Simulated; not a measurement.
Structure of Te:

```
Te
1.0
     3.16585    0.00000    0.00000
     0.00000    9.06088    0.00000
     0.00000    0.00000    5.36840
Te
4
Cartesian
  0.0000 0.5922 4.0263
  1.5829 3.9382 1.3421
  1.5829 5.1227 4.0263
  0.0000 8.4686 1.3421
```

Structure used: the end point of a relaxation with DFT PBE, scalar-relativistic, plane waves, PAW; the starting structure was generated, so it need not be a known form of this composition.

**Which powder rings are expected with λ = 0.3100 Å and a flat detector at 780 mm? List the innermost 4, leaving out those under 3 % of the strongest.**

```csv
ring,radius,2θ (°),d (Å),hkl
1,53.5 mm,3.92,4.53,020
2,70.0 mm,5.13,3.46,021
3,81.2 mm,5.95,2.99,110
4,90.5 mm,6.62,2.68,002
```

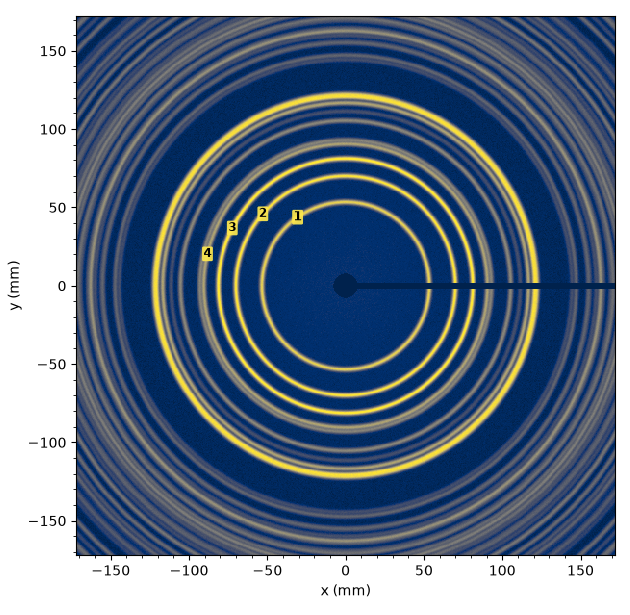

Simulated X-ray powder rings on a flat area detector normal to the beam: λ = 0.3100 Å, sample-to-detector distance 780 mm, axes in mm from the beam centre, for a fine-grained powder without texture. Kinematic intensities with B = 0.3 Å² for all atoms, without absorption; brightness goes as intensity to the power 0.5, clipped at the top, with counting noise. Reflections closer than the ring width show as one ring. The numbers mark the rings of the table.

Timing: the PBE cell relaxation behind this (2 atoms in its input) needed 1.7 min (wall time) on one thread (processor not recorded). The program was a development build.
